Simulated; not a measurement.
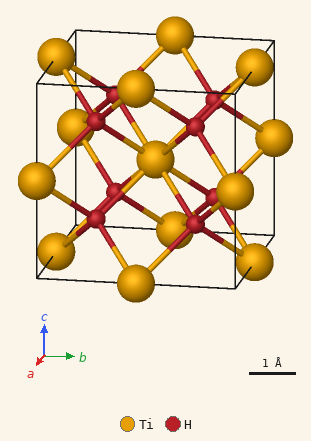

Normal modes of crystalline TiH$_{2}$ (a generated structure), space group Fm-3m (No. 225), at the zone centre. Style: ball-and-stick. Shown: the conventional cell (4 times the calculation's cell), slightly off an axis. Lengths and directions refer to the drawn axes.

Computed with an electronic-structure code, DFT PBE, scalar-relativistic, plane waves, PAW. (plane-wave cutoff 420 eV; k-point mesh 20 × 20 × 20; occupations fermi dirac; smearing width 0.15 eV; no spin polarisation)

The frequencies depend somewhat on the k-mesh and the smearing.

List the optical modes.

Answer. The calculation's cell holds 3 atoms, so there are 6 optical modes, in 2 levels. The optical modes span T₁u + T₂g. No level is unstable.

```
level  symmetry  frequency (cm⁻¹)         activity
    1       T₁u              1101  infrared-active
    2       T₂g              1286     Raman-active
```

The crystal is a metal, so free carriers screen the infrared response.

The displacement patterns (one member of each degenerate set):

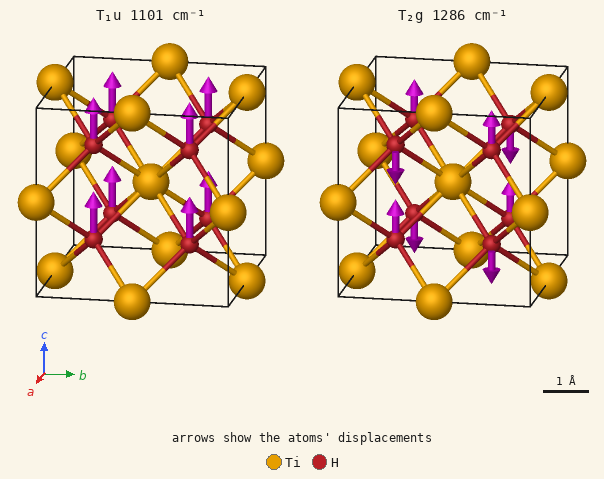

Timing: the PBE phonon run behind this took 2.2 min of wall time on one thread of Arm Neoverse V2, with a peak memory of 1.2 GiB. The command was `dft run input.yaml --threads 1 --pin off --max-ram 2560MiB --backend cpu --events-out ev --progress --plain --runs-dir out`. The host was shared, so the time is rough. The program was a development build.
